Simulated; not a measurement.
The input:

```
crystal:
  lattice:
    - [2.4994684374, 1.4430687751, 4.0153159317]
    - [-2.4994684374, 1.4430687751, 4.0153159317]
    - [0.0, -2.8861375504, 4.0153159316]
  atoms:
    - { symbol: Sr, position: [0.0, 0.0, 0.0] }
    - { symbol: Cl, position: [0.2509263709, 0.2509263709, 0.2509263709] }
    - { symbol: Cl, position: [0.7490736291, 0.7490736291, 0.7490736291] }
kpoints:
  mp_grid: { grid: [4, 4, 4] }
  band_path:
    path:
      - [0.0, 0.0, 0.0]
      - [0.5, 0.5, 0.5]
      - [0.7501454853, 0.2498545147, 0.5]
      - [0.5, -0.2498545147, 0.2498545147]
      - [0.5, 0.0, 0.0]
      - [0.3749272573, -0.3749272573, 0.0]
      - [0.6250727427, 0.0, 0.3749272573]
      - [0.5, 0.0, 0.5]
    npoints: 1
hamiltonian:
  xc: hse06
scf:
  occupations: { method: fixed }
  n_extra_bands: 4
output:
  forces: true
  stress: true
  eigenvalues: true
```

What does the calculation give for the electronic structure?

There is a gap; over the k points computed it is 6.53 eV (indirect; the smallest direct gap is 6.84 eV). The upper group of valence states starts about 2.8 eV under the valence-band top, with a gap beneath it; it holds about 12 electrons a cell.

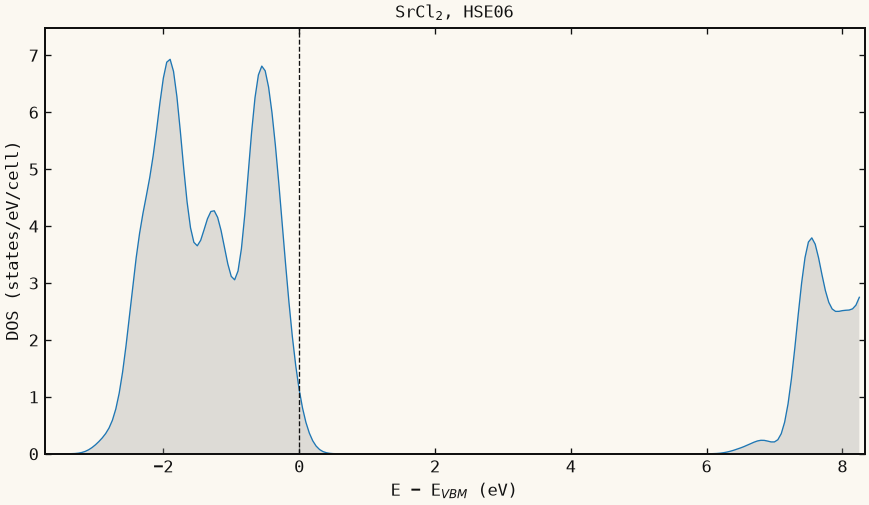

Density of states. Energies are counted from the top of the valence band. The curve is built from the levels of the k mesh with Gaussians 0.4 eV wide, which also blur the band edges.

Time and hardware: the HSE06 single point behind this (3 atoms in its input) took 24 s (wall time) on 4 threads (processor not recorded). The program was a development build.
